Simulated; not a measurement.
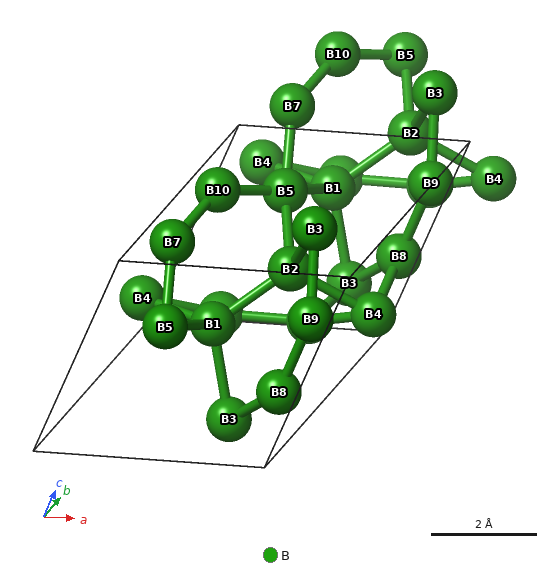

Starting structure of solid B (a generated structure, set up in R32). A ball-and-stick model of the cell of the calculation, repeated 1 × 2 × 1 with one cell outlined, seen from a free direction.

Level of theory: DFT PBE, scalar-relativistic, plane waves, PAW.

Input file:
```yaml
crystal:
  lattice:
    - [2.5262780902, 1.4585473354, 3.4316036837]
    - [-2.5262780902, 1.4585473354, 3.4316036837]
    - [0.0, -2.9170946708, 3.4316036837]
  atoms:
    - { symbol: B, position: [0.4110743254, 0.4110743254, 0.4110743254] }
    - { symbol: B, position: [0.5889256746, 0.5889256746, 0.5889256746] }
    - { symbol: B, position: [0.6821597979, 0.3178402021, 0.0] }
    - { symbol: B, position: [0.0, 0.6821597979, 0.3178402021] }
    - { symbol: B, position: [0.3178402021, 0.0, 0.6821597979] }
    - { symbol: B, position: [0.307749157, 0.8902526418, 0.112494972] }
    - { symbol: B, position: [0.112494972, 0.307749157, 0.8902526418] }
    - { symbol: B, position: [0.8902526418, 0.112494972, 0.307749157] }
    - { symbol: B, position: [0.887505028, 0.1097473582, 0.692250843] }
    - { symbol: B, position: [0.1097473582, 0.692250843, 0.887505028] }
    - { symbol: B, position: [0.692250843, 0.887505028, 0.1097473582] }
basis:
  ecutwfc: 420
kpoints:
  mp_grid: { grid: [12, 12, 12] }
hamiltonian:
  xc: pbe
scf:
  occupations: { method: gaussian, width: 0.1 }
output:
  forces: true
  stress: true
  eigenvalues: true
relax:
  adjacent_minimum: "off"
  f_tol: 0.01
  max_steps: 80
  cell: { stress_tol: 0.05 }
```

Launched with:
```bash
dft run input.yaml --threads 1 --pin off --max-ram 2560MiB --backend cpu --events-out ev --progress --plain --runs-dir out
```

**Where does the relaxation end?**

The largest moves relative to the cell, 0.011 Å, are those of B1 and B2. B1 goes along [1 1 1]. The drawn cell changes as follows: a = b = c 4.504 → 4.514 Å (+0.2 %), α 68.2° → 67.9°, β 68.2° → 67.9°, γ 68.2° → 67.9°; the volume changes by +0.1 %. Near-neighbour distances that change, for instance: B1–B2 1.831 → 1.819 Å, B6–B11 1.723 → 1.716 Å, B1–B3 1.901 → 1.906 Å. The space group stays R32 (No. 155). The energy falls by 0.3 meV per atom in 4 accepted moves (6 points after the start). The largest force component goes from 0.084 to 0.0021 eV/Å. Pressure: −0.07 GPa at the start and −0.02 GPa at the end. The line search rejected the trial step at point 3 of the run, counted from 0. At 1 point the geometry stayed and the basis and grid were re-selected for the new cell (energy shift of less than 0.05 meV per atom at most each time). Cost: 4.7 min on 1 thread of Arm Neoverse V1, on a shared host, peak memory 0.59 GiB.

Final geometry:

```
CELL_PARAMETERS angstrom
2.51964 1.45471 3.45184
-2.51964 1.45471 3.45184
0.00000 -2.90942 3.45184
ATOMIC_POSITIONS crystal
B 0.41218 0.41218 0.41218
B 0.58782 0.58782 0.58782
B 0.68302 0.31698 0.00000
B 0.00000 0.68302 0.31698
B 0.31698 0.00000 0.68302
B 0.30903 0.89048 0.11196
B 0.11196 0.30903 0.89048
B 0.89048 0.11196 0.30903
B 0.88804 0.10952 0.69097
B 0.10952 0.69097 0.88804
B 0.69097 0.88804 0.10952
```
